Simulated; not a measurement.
Al$_{8}$As$_{7}$, 60 atoms, a = 11.34 Å, b = 11.34 Å, c = 11.34 Å, α = 89.99°, β = 89.98°, γ = 89.98°.

Space group R3m (the run itself found P1); a generated structure, not necessarily the stable one; computed without spin polarisation.

The calculation used an electronic-structure code, DFT PBE, scalar-relativistic, plane waves, PAW.

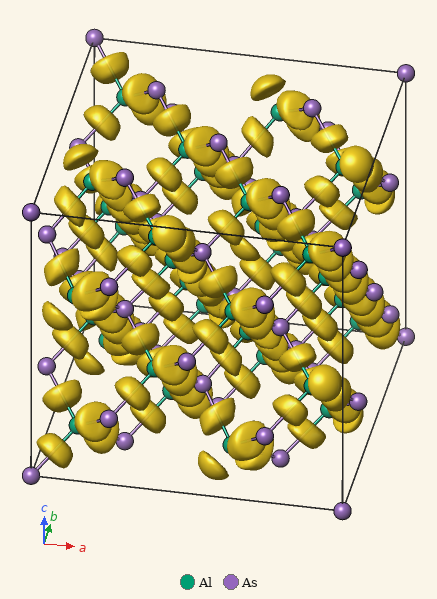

Al$_{8}$As$_{7}$. Isosurface of the ELF at 0.75 (yellow), seen at an oblique angle. Core shells and regions of very low density are left out. Sticks mark near contacts.

Core electrons are frozen (PAW), and the valence fields are smoothed inside the atomic spheres.

What do the ELF domains correspond to?

The ELF exceeds this value in 112 regions between bonded Al–As atoms and 16 pockets between the atoms, centred on no nucleus (multi-centre or interstitial), counted in one cell of 60 atoms. Regions shared between cells count once.

Values along some short contacts:
Al–As (2.46 Å): the ELF peaks at about 0.95 between the atoms.

Run time: the PBE single point behind this (15 atoms in its input) took 61 s on 4 threads of Intel Xeon at 2.7 GHz, with a peak memory of 1.6 GiB. The host was shared, so the time is rough. The program was a development build.
